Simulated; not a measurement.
Structure of Zr5Sn3:

Space group R32:H (No. 155). a = 5.973 Å, b = 5.973 Å, c = 19.462 Å, α = 90.00°, β = 90.00°, γ = 120.00°
```
atom  site  symmetry       x       y       z
  Zr    6c        3.  0.3333  0.6667  0.1006
  Zr    9d        .2  0.6990  0.0000  0.0000
  Sn    9e        .2  0.8308  0.1641  0.1667
```

Structure used: the geometry relaxed with DFT PBE, scalar-relativistic, plane waves, PAW; the starting structure was generated, so it need not be a known form of this composition.

**Predict the first 4 clear peaks of the neutron G(r) with σ = 0.08 Å, and name the atom pairs.**

1. 2.57 Å: Zr–Zr at 2.57 Å
2. 2.92 Å: Zr–Zr at 2.87 Å; Sn–Sn at 2.99 Å
3. 3.27 Å: Zr–Sn at 3.24–3.37 Å; Zr–Zr at 3.11 Å
4. 3.63 Å: Zr–Zr at 3.63 Å

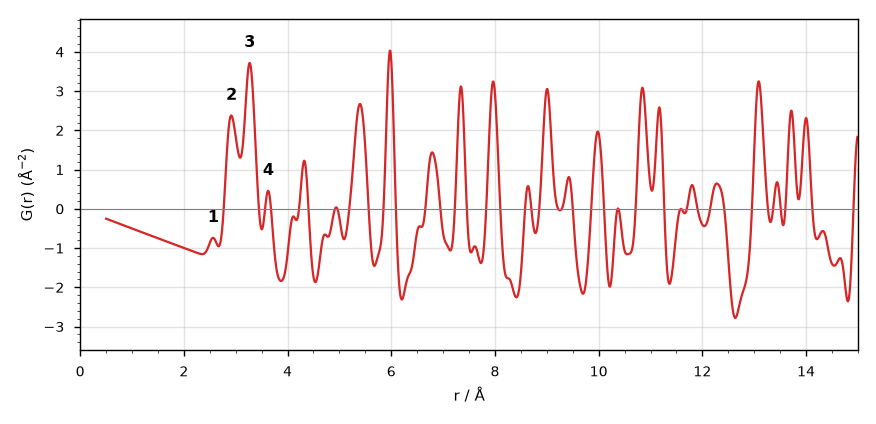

Computed neutron G(r), with each pair weighted by the product of the tabulated coherent neutron scattering lengths (natural isotope mix where the element has one) and a uniform peak width σ = 0.08 Å, damped by exp(−(Q_damp r)²/2) with Q_damp = 0.060 Å⁻¹. There is no Q-range truncation.

Timing: the PBE cell relaxation behind this (8 atoms in its input) took 11 min of wall time on one thread (processor not recorded). The program was a development build.
